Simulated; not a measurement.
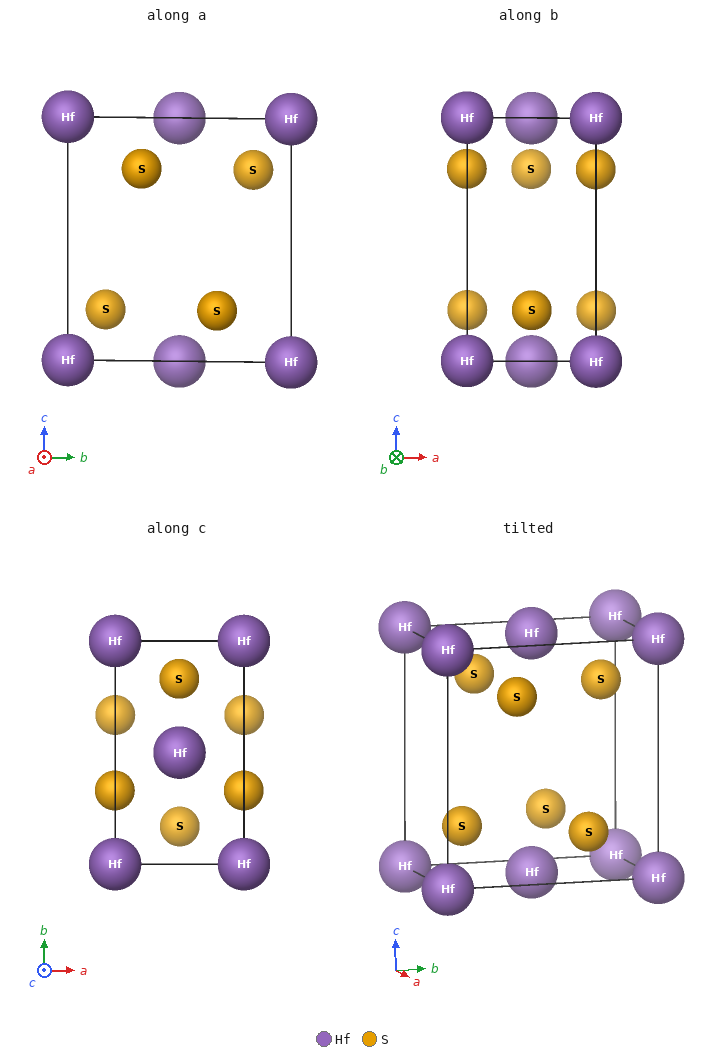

Spheres-only representation of a periodic structure, projected along the a axis, along the b axis, along the c axis and slightly off an axis. The lines enclose the unit cell; boundary atoms appear with their images.

Lattice parameters: a = 3.651 Å, b = 6.323 Å, c = 6.893 Å, α = 90.62°, β = 90.26°, γ = 90.00°. Put a along x and b in the xy plane.

Question: Convert the drawing into a POSCAR file, with free fractional coordinates to two decimals.

Answer:
```
Hf S
1.0
     3.651    0.000    0.000
     0.000    6.323    0.000
    -0.031   -0.075    6.892
Hf S
2 4
Direct
  0.00 0.00 0.00
  0.50 0.50 0.00
  0.00 0.33 0.79
  0.50 0.17 0.21
  0.50 0.83 0.79
  0.00 0.67 0.21
```

The model was built from a structure type filled with these elements by a generator (whether the compound takes this form wasn't checked). A relaxation with DFT PBE, scalar-relativistic, plane waves, PAW gave the geometry drawn.

Timing: the PBE cell relaxation behind this (6 atoms in its input) took 7 min (wall time) on 2 threads of Arm Neoverse V2, with a peak memory of 0.89 GiB. The host was shared, and the program was a development build.
